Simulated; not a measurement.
# Ge$_{2}$H (slab): what the fields show

Input

```
crystal:
  lattice:
    - [4.022689546, 0.0, 0.0]
    - [-2.011344773, 3.4837513384, 0.0]
    - [0.0, 0.0, 17.6842610184]
  atoms:
    - { symbol: Ge, position: [0.3333333333, 0.6666666667, 0.2648830513] }
    - { symbol: Ge, position: [0.6666666667, 0.3333333333, 0.2261898304] }
    - { symbol: H, position: [0.5555555556, 0.4444444444, 0.4497932376], spin: 1.0 }
basis:
  ecutwfc: 420
kpoints:
  mp_grid: { grid: [9, 9, 1] }
hamiltonian:
  xc: pbe
  pseudopotentials: { kind: paw, paw: { folder: soft_1 } }
  dispersion: d3bj
scf:
  occupations: { method: gaussian, width: 0.1 }
output:
  forces: true
  eigenvalues: true
  populations: true
  write_density: true
  write_potential: true
  elf: true
  volumetric_format: npy
magnetization:
  spin_polarized: true
efield:
  axis: 3
  dipole_correction: true
  ramp_width: 0.04
```

Run with:

```sh
dft run input.yaml --threads 1 --pin off --max-ram 3072MiB --backend cpu --events-out ev --progress --plain --runs-dir out
```

A point of a scan over the structure, not its minimum; PAW files of the earlier set (soft_1); spin-polarised.

These are results of an electronic-structure code, DFT PBE+D3(BJ), scalar-relativistic, plane waves, PAW, not measurements.

The density is the valence pseudo-density of a PAW calculation; it isn't the true density close to the nuclei.

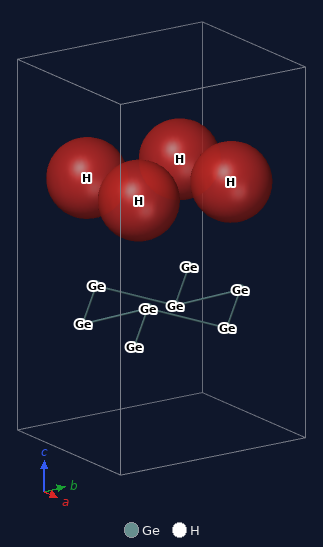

Figure 1. Isosurface of the spin density at +0.03 e/Å³ (red), seen slightly off an axis. Sticks mark near contacts.

> Where is the spin, and how is it ordered?

The largest spin moments sit on H: +0.9 μB in one cell of 3 atoms: a single local moment. The cell of the calculation (3 atoms) carries 1.0 μB of net spin moment.

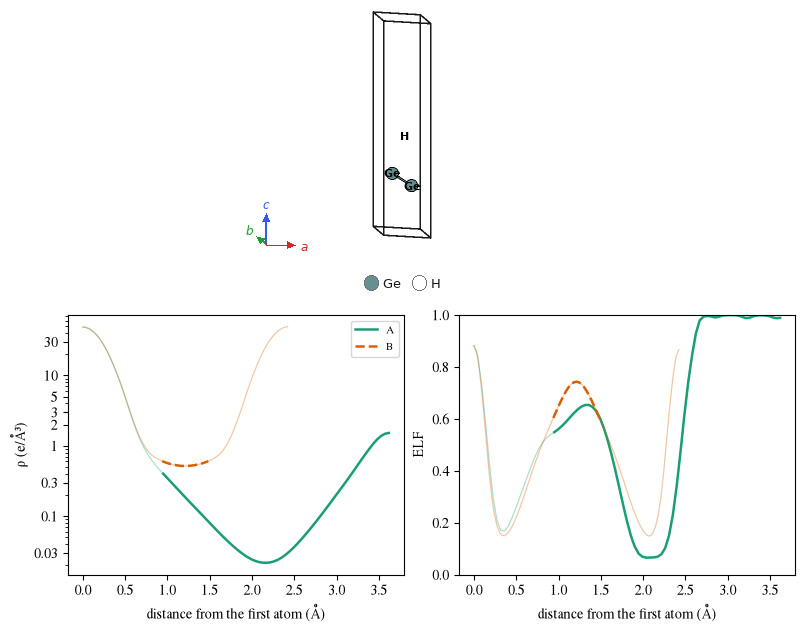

Figure 2. Valence charge density (pseudo) and electron localisation function along straight lines between neighbouring atoms. Thin, pale parts lie inside the atomic spheres. The structure is drawn too.

> Which curve belongs to which contact (Ge–Ge and Ge–H)? The first atom named is at distance zero.

Curve A: Ge–H (3.62 Å): the density is about 0.03 e/Å³ at the midpoint; the ELF climbs to about 1 towards the hydrogen. Curve B: Ge–Ge (2.42 Å): ρ is about 0.52 e/Å³ halfway; the ELF peaks at about 0.75 between the atoms.

A run of the PBE+D3(BJ) single point behind this (3 atoms in its input) took 46 s of wall time on one thread of Arm Neoverse V2, with a peak memory of 0.49 GiB. The host was shared, so the time is rough. The program was a development build.
